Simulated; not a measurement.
Input

```
crystal:
  lattice:
    - [3.5247710029, 0.0, 0.0]
    - [-1.7623855015, 3.052541231, 0.0]
    - [0.0, 0.0, 31.6987057624]
  atoms:
    - { symbol: W, position: [0.3333333333, 0.6666666667, 0.2839232639] }
    - { symbol: Te, position: [0.6666666667, 0.3333333333, 0.3409022455] }
    - { symbol: Te, position: [0.6666666667, 0.3333333333, 0.2269442823] }
  periodic: [true, true, false]
kpoints:
  mp_grid: { grid: [12, 12, 1] }
  band_path:
    path: [[0.0, 0.0, 0.0], [0.5, 0.0, 0.0], [0.3333333333, 0.3333333333, 0.0]]
    npoints: 1
hamiltonian:
  xc: pbe
scf:
  occupations: { method: fermi_dirac, width: 0.02 }
  n_extra_bands: 4
output:
  forces: true
  stress: true
  eigenvalues: true
  write_density: true
  write_potential: true
  elf: true
  volumetric_format: npy
```

Command:

```sh
dft run input.yaml --threads 4 --pin off --max-ram 5529MiB --backend cpu --events-out ev --progress --plain --runs-dir out
```

Started from the 2H monolayer prototype, which need not be the ambient phase; changed on purpose from its base cell (hydrostatic strain -1.0%); not relaxed (largest force 0.3 eV/Å).

Theory: DFT, PBE, plane waves, PAW.

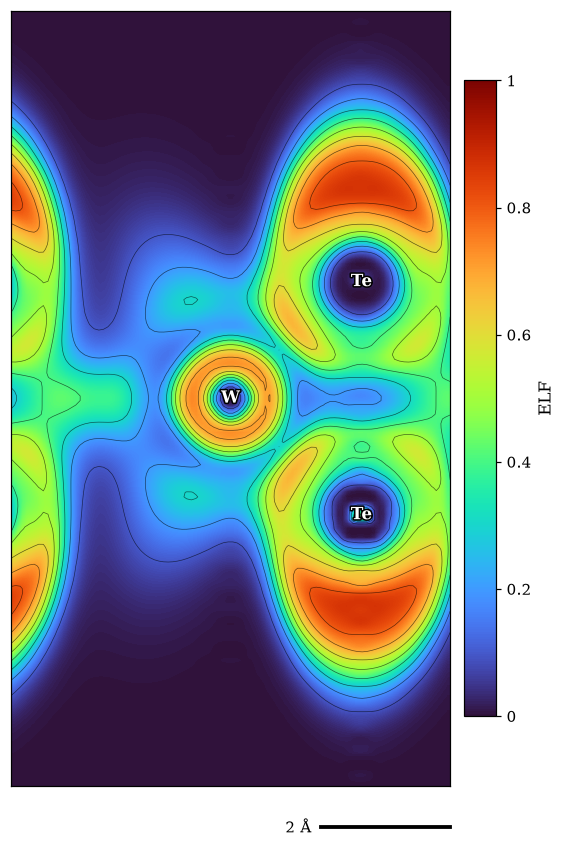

Te2W (slab). ELF on the (110) plane of the calculation cell, a cut from vacuum to vacuum.

Core electrons are frozen (PAW), and the valence fields are smoothed inside the atomic spheres.

Question: What does the map show?

Answer: Atoms in the plane: W and Te.
Te–W (2.72 Å): the ELF is about 0.60 at the midpoint.
The features right at W lie inside the PAW spheres, where the map follows smoothed inner orbitals and isn't to be read closely.

Question: Metal or insulator at this level of theory?

Answer: It is gapped, with a Kohn–Sham gap of 1.1 eV at the computed k-points (the band edges may lie off the mesh, which would make the gap smaller).

The PBE single point behind this (3 atoms in its input) took 6.3 s (wall time) on 4 threads of Intel Xeon Platinum 8259CL (Skylake/Cascade Lake), with a peak memory of 0.71 GiB. The host was shared, so the time is rough. The program was a development build.
